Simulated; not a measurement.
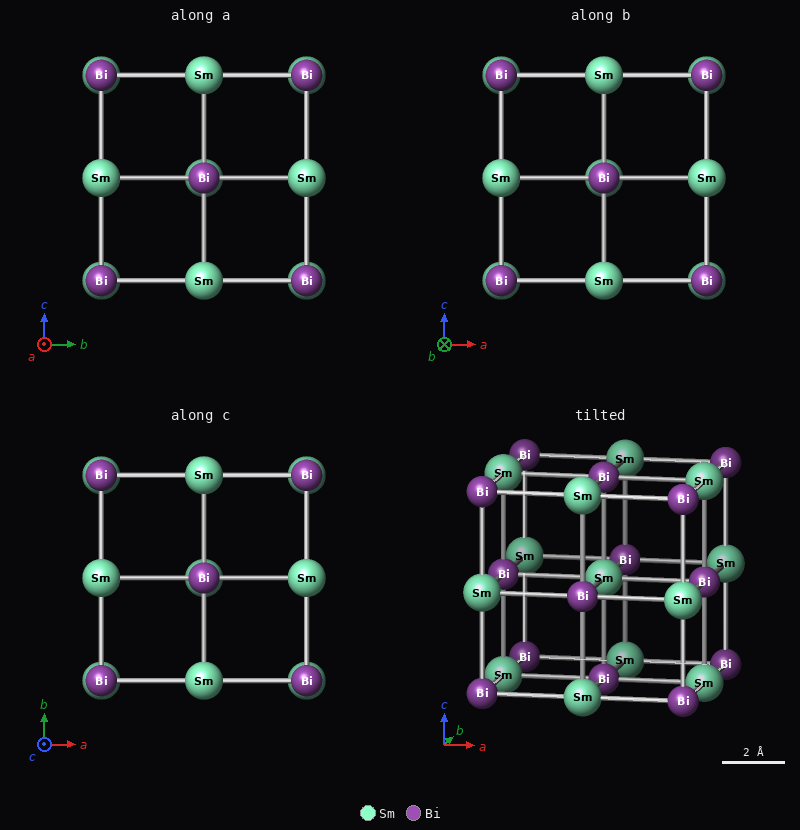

Structure drawing (ball-and-stick), viewed along the a axis, along the b axis, along the c axis and slightly off an axis. The frame is the conventional unit cell; atoms at its boundary are shown with their periodic copies.

Lattice parameters: a = 6.7238 Å, b = 6.7238 Å, c = 6.7238 Å, α = 90.000°, β = 90.000°, γ = 90.000°.

### Set out the cell and atoms as a CIF in P1 with every atom of the cell.

```cif
data_structure
_symmetry_space_group_name_H-M 'P 1'
_symmetry_Int_Tables_number 1
_cell_length_a 6.7238
_cell_length_b 6.7238
_cell_length_c 6.7238
_cell_angle_alpha 90.000
_cell_angle_beta 90.000
_cell_angle_gamma 90.000
_cell_volume 303.98
loop_
_atom_site_label
_atom_site_type_symbol
_atom_site_fract_x
_atom_site_fract_y
_atom_site_fract_z
_atom_site_occupancy
Sm1 Sm 0.0000 0.0000 0.5000 1
Bi1 Bi 0.0000 0.0000 0.0000 1
Sm2 Sm 0.0000 0.5000 0.0000 1
Bi2 Bi 0.0000 0.5000 0.5000 1
Sm3 Sm 0.5000 0.0000 0.0000 1
Bi3 Bi 0.5000 0.0000 0.5000 1
Sm4 Sm 0.5000 0.5000 0.5000 1
Bi4 Bi 0.5000 0.5000 0.0000 1
```

The initial geometry was a structure type known for this compound. Earlier steps of the study, as a rule a relaxation of our own, may have changed the cell and positions, so they can lie some per cent off the listed ones. It was the input of a calculation with the program.

Timing: the PBE+U single point behind this (4 atoms in its input) took 13 s of wall time on 4 threads of Arm Neoverse V2, with a peak memory of 0.89 GiB. The command was `dft run input.yaml --threads 4 --pin off --max-ram 7168MiB --backend cpu --events-out ev --progress --plain --runs-dir out`. The host was shared, and the program was a development build.
